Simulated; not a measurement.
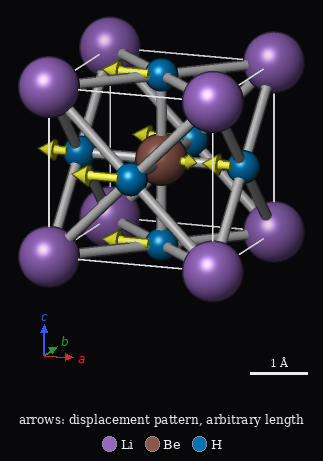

One vibrational mode of solid LiBeH$_{3}$ (a generated structure) at a fixed volume at the zone centre. The yellow arrows are the displacements of the atoms (eigenvector over the root of the mass), of arbitrary overall length and sign. The picture is a ball-and-stick view of the cell of the calculation, seen slightly off an axis.

Level of theory: DFT PBE+D3(BJ), scalar-relativistic, plane waves, PAW.

Input file:
```yaml
crystal:
  lattice:
    - [3.1127, 0.0, 0.0]
    - [0.0, 3.1127, 0.0]
    - [0.0, 0.0, 3.1127]
  atoms:
    - { symbol: Li, position: [0.0, 0.0, 0.0] }
    - { symbol: Be, position: [0.5, 0.5, 0.5] }
    - { symbol: H, position: [0.5, 0.5, 0.0] }
    - { symbol: H, position: [0.5, 0.0, 0.5] }
    - { symbol: H, position: [0.0, 0.5, 0.5] }
basis:
  ecutwfc: 420
kpoints:
  mp_grid: { grid: [10, 10, 10] }
hamiltonian:
  xc: pbe
  dispersion: d3bj
scf:
  occupations: { method: fixed }
output:
  eigenvalues: true
phonons:
  method: dfpt
  dielectric: true
  rigid_motions: translations
  eigenvectors: true
```

Run as
```bash
dft run input.yaml --threads 2 --pin off --max-ram 5120MiB --backend cpu --events-out ev --progress --plain --runs-dir out
```

Frequencies are those without the non-analytic (LO–TO) term.

What mode is this, and where does it lie in the spectrum?

This is the T₁u mode (triply degenerate; one member of the set is drawn) at 584 cm⁻¹, optical level 2 of 4, counted from below, infrared-active by symmetry. All motion is along a; the kinetic energy is shared as H 68 %, Be 31 %, Li 1 %. Its infrared intensity is 220 (D/Å)²/amu for the set.

Cost: the PBE+D3(BJ) phonon run behind this took 44 s (wall time) on 2 threads of AMD EPYC (Zen 3), with a peak memory of 0.62 GiB. The host was shared with other jobs. The program was a development build.
